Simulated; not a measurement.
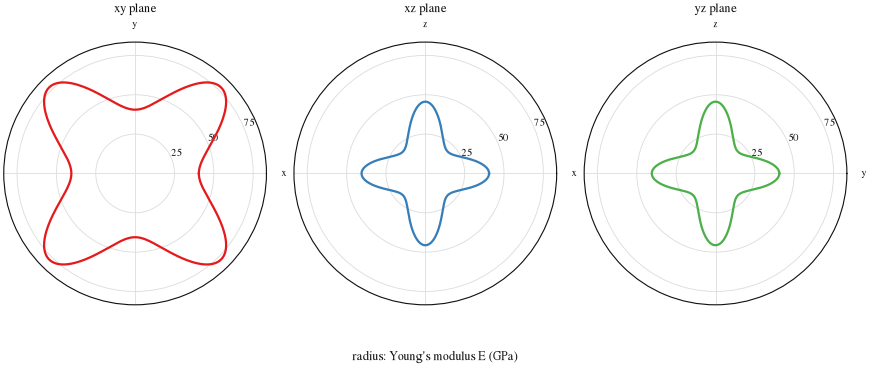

The figure shows the Young's modulus as a function of direction in the xy, xz and yz planes for RbSb₂, space group P4/mmm (No. 123) (cell built by us, not taken from a database).

Structure:
```yaml
crystal:
  lattice:
    - [4.35797, 0.00000, 0.00000]
    - [0.00000, 4.35797, 0.00000]
    - [0.00000, 0.00000, 6.34381]
  atoms:
    - { symbol: Rb, position: [0.00000, 0.00000, 0.50000] }
    - { symbol: Sb, position: [0.50000, 0.00000, 0.00000] }
    - { symbol: Sb, position: [0.00000, 0.50000, 0.00000] }
```

Calculation: elastic stress-strain coefficients at zero temperature from small strains of the given cell, Voigt order xx yy zz yz xz xy, Cartesian axes of the cell vectors; plane waves with PAW datasets, Γ-centred k mesh. Level: PBE, no spin polarisation.

wave cutoff 420 eV; k mesh 10×10×8; occupations Fermi–Dirac; smearing width 0.15 eV; ions relaxed; strain amplitude 0.005.

Q: Between which limits does E lie over all directions?

A: Over all directions E runs from 19.9 to 77.3 GPa, a ratio of 3.9, a strong anisotropy.

Q: What is E along the Cartesian axes and along their diagonal?

A: E is 40.5 GPa along x, 40.5 GPa along y and 45.6 GPa along z, and 23.5 GPa along the body diagonal x + y + z.

Limits of the calculation: cell is a saddle point at the zone centre; metal sensitive to the k mesh.

Time and hardware: the PBE elastic-constant run behind this (3 atoms in its input) took 3.8 min (wall time) on one thread of Intel Xeon at 2.7 GHz, with a peak memory of 0.93 GiB. The command was `dft run input.yaml --threads 1 --pin off --max-ram 2560MiB --backend cpu --events-out ev --progress --plain --runs-dir out`. The host was shared with other jobs. The program was a development build.
